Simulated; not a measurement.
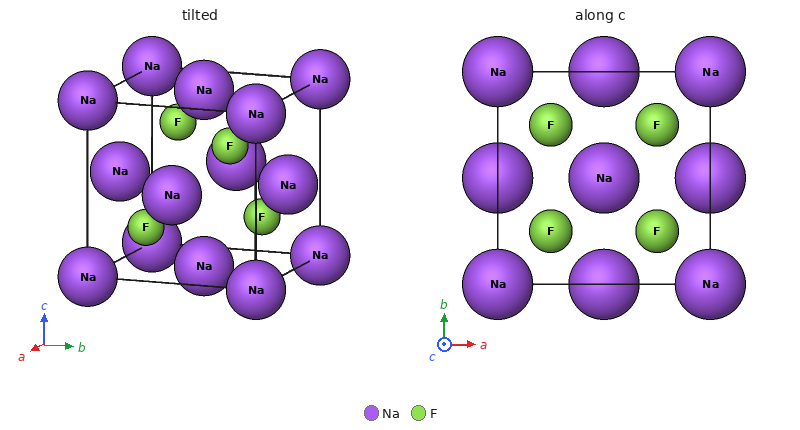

The image is a spheres-only drawing of a crystal, viewed slightly off an axis and along the c axis. The conventional unit cell is outlined; an atom on or near a face, edge or corner is repeated at each equivalent position.

NaF, zinc blende (sphalerite type), space group F-43m (No. 216), a = 5.063 Å, b = 5.063 Å, c = 5.063 Å, α = 90.00°, β = 90.00°, γ = 90.00°. It derives from a structure type filled with these elements by a generator (whether the compound takes this form wasn't checked). Earlier steps of the study may have refined or changed the cell and positions. It went into a calculation with the program.

This one geometry was computed with an electronic-structure code (DFT, plane waves, PAW) at six levels of theory: Hartree-Fock, PBE, LDA, r2SCANh, r2SCAN and HSE06. It was relaxed beforehand with r2SCAN.

**Which level gives the highest pressure at this volume, and what does that say about its equilibrium volume?**

Highest: PBE (2.0 GPa), which points to the largest equilibrium volume. Lowest, with the smallest volume: LDA (-2.2 GPa). Levels within 0.5 GPa of each other can't be told apart.

**How does the band gap change with the level of theory?**

LDA: a gap of 5.33 eV, direct; PBE: a gap of 5.63 eV, direct; r2SCAN: a gap of 6.26 eV, direct; r2SCANh: a gap of 7.27 eV, direct; HSE06: a gap of 7.66 eV, direct; Hartree-Fock: a gap of 16.86 eV, direct.

**Collect the results in a table.**

| level | cutoff (eV) | k-mesh of the run's cell | gap (eV) | pressure (GPa) |
| --- | --- | --- | --- | --- |
| Hartree-Fock | 420 | 6×6×6 | 16.86 | 0.5 |
| PBE | 420 | 8×8×8 | 5.63 | 2.0 |
| LDA | 420 | 8×8×8 | 5.33 | -2.2 |
| r2SCANh | 500 | 6×6×6 | 7.27 | -0.2 |
| r2SCAN | 500 | 8×8×8 | 6.26 | 0.0 |
| HSE06 | 420 | 6×6×6 | 7.66 | 0.7 |

Gaps are taken on the k-mesh, the band path or extra points of each run.

Run times: 6 timed runs behind this (inputs of 2 atoms) took 0.65 to 24 s of wall time each (median 9 s), on 2 threads (processor not recorded). For example: LDA single point, 0.65 s; PBE band structure, 0.95 s; r2SCAN single point, 1.8 s; HSE06 single point, 16 s; r2SCANh single point, 24 s. Launch command: `dft run input.yaml --threads 2 --pin off --max-ram 2211MiB --backend cpu --events-out ev --progress --plain --runs-dir out`. Each time covers all that its run computed. The program was a development build.
